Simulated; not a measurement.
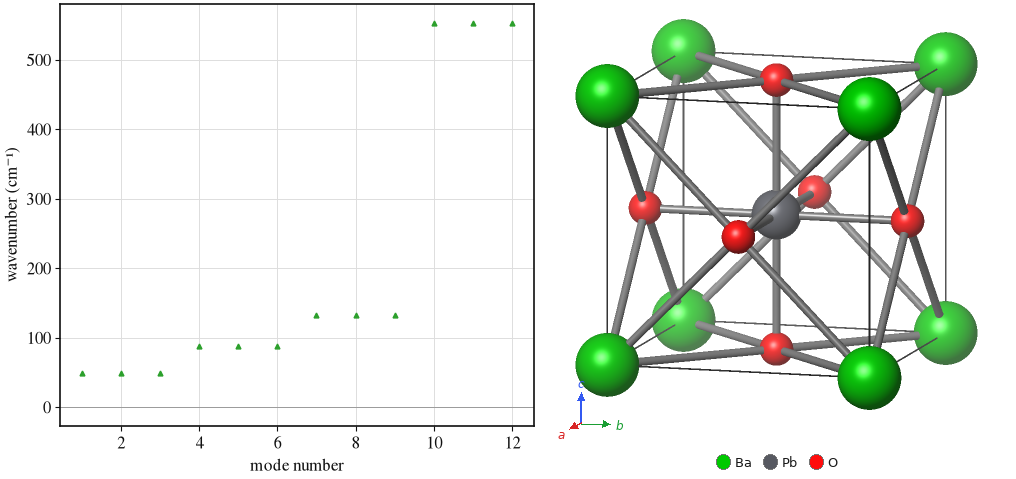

The figure shows the zone-centre optical phonon frequencies (the three acoustic modes are left out) for BaPbO₃, space group Pm-3m (No. 221) (cell built by us, not taken from a database). The conventional cell is drawn beside the plot.

Starting cell:
```
CELL_PARAMETERS angstrom
4.31490 0.00000 0.00000
0.00000 4.31490 0.00000
0.00000 0.00000 4.31490
ATOMIC_POSITIONS crystal
Ba 0.00000 0.00000 0.00000
Pb 0.50000 0.50000 0.50000
O 0.50000 0.50000 0.00000
O 0.50000 0.00000 0.50000
O 0.00000 0.50000 0.50000
```

Computed with an electronic-structure code: harmonic phonon frequencies at the zone centre with atoms at rest in the given cell, without the long-range term of polar modes, the three translations left out, imaginary frequencies are negative; plane waves with PAW datasets, Γ-centred k mesh. Level: PBE with D3(BJ), no spin polarisation.

```
       setting            value
   wave cutoff           420 eV
        k mesh            8×8×8
   occupations      Fermi–Dirac
smearing width          0.15 eV
      pressure          0.6 GPa
 phonon method  linear response
```

> Is the structure dynamically stable by these modes?

No frequency is imaginary, so the structure is stable to these displacements (zone-boundary modes weren't tested here).

> What is the highest frequency?

The highest mode lies at 553.2 cm⁻¹.

Keep in mind: metal sensitive to the k mesh.

The computed values:

```
frequency (cm⁻¹)
            48.9
            48.9
            48.9
            88.1
            88.1
            88.1
           132.4
           132.4
           132.4
           553.2
           553.2
           553.2
```

Time and hardware: the PBE+D3(BJ) phonon run behind this took 65 s on 2 threads of Arm Neoverse V2, with a peak memory of 1.2 GiB. Launch command: `dft run input.yaml --threads 2 --pin off --max-ram 5120MiB --backend cpu --events-out ev --progress --plain --runs-dir out`. The host was shared, so the time is rough. The program was a development build.
